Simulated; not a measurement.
```yaml
crystal:
  lattice:
    - [3.50781, 0.00000, 0.00000]
    - [-1.75390, 3.03785, 0.00000]
    - [0.00000, 0.00000, 6.13966]
  atoms:
    - { symbol: Cr, position: [0.00000, 0.00000, 0.00000] }
    - { symbol: Se, position: [0.33333, 0.66667, 0.23764] }
    - { symbol: Se, position: [0.66667, 0.33333, 0.76236] }
```

Space group P-3m1; started from the CdI2 prototype, which need not be the ambient phase; changed on purpose from its base cell (volume × 1.040); spin-polarised.

Theory: DFT PBE, scalar-relativistic, plane waves, PAW.

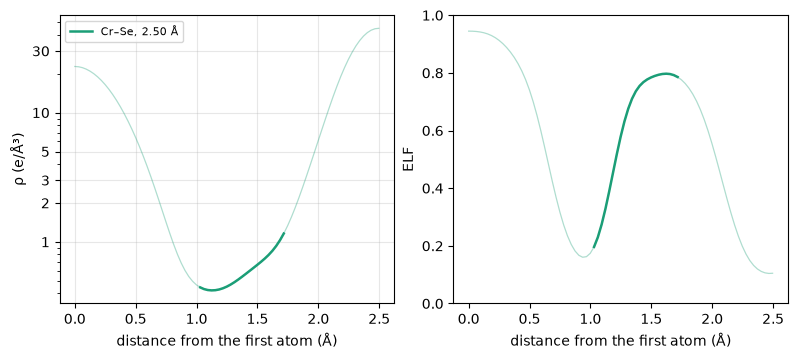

CrSe$_{2}$. Valence charge density (pseudo) and electron localisation function along straight lines between neighbouring atoms. Thin, pale parts lie inside the atomic spheres.

In a PAW calculation such maps are meaningful between the atoms, not at the nuclei.

### What can be read from the curves?

Cr–Se (2.50 Å): ρ is about 0.45 e/Å³ halfway; the ELF is about 0.60 at the midpoint.

The PBE fixed-volume relaxation behind this (3 atoms in its input) took 66 s (wall time) on 2 threads of Arm Neoverse V2, with a peak memory of 0.57 GiB. The host was shared, and the program was a development build.
